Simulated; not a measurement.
```
CELL_PARAMETERS angstrom
2.96793 0.00000 0.00000
-1.48396 2.57030 0.00000
0.00000 0.00000 13.45975
ATOMIC_POSITIONS crystal
Ni 0.00000 0.00000 0.00000
Ni 0.66667 0.33333 0.33333
Ni 0.33333 0.66667 0.66667
F 0.00000 0.00000 0.25200
F 0.66667 0.33333 0.58533
F 0.33333 0.66667 0.91867
F 0.66667 0.33333 0.08133
F 0.33333 0.66667 0.41467
F 0.00000 0.00000 0.74800
```

Space group R-3m; a generated structure, not necessarily the stable one; not relaxed (largest force 0.6 eV/Å); computed pressure about 3 GPa in this cell; spin-polarised.

Theory: Kohn-Sham DFT of a periodic cell, PBE, built-in PAW.

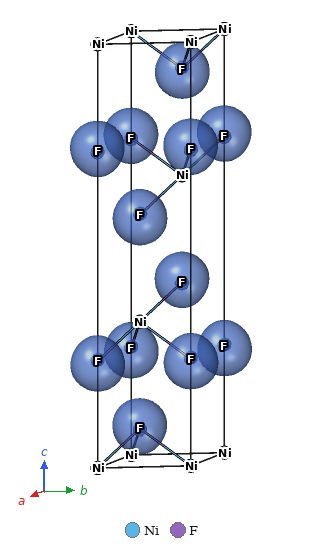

NiF$_{2}$. Isosurface of the electron localisation function at 0.6 (blue), seen slightly off an axis. Core shells and regions of very low density are left out. Sticks mark near contacts.

Where are the electrons localised?

Answer. The ELF exceeds this value in six regions wrapped around F (the valence shell of each), counted in one cell of 9 atoms. Any copies at cell faces, edges or corners count once. Along the contacts the grid gives the following. Ni–F (2.03 Å): the ELF peaks at about 0.80 in the valence shell of F, 0.6 Å from its nucleus, and is about 0.10 at the midpoint; no shared electron pair shows on this line.

The PBE single point behind this (3 atoms in its input) took 7.7 s of wall time on 2 threads of Arm Neoverse V2, with a peak memory of 0.41 GiB. The command was `dft run input.yaml --threads 2 --pin off --max-ram 5120MiB --backend cpu --events-out ev --progress --plain --runs-dir out`. The host was shared, and the program was a development build.
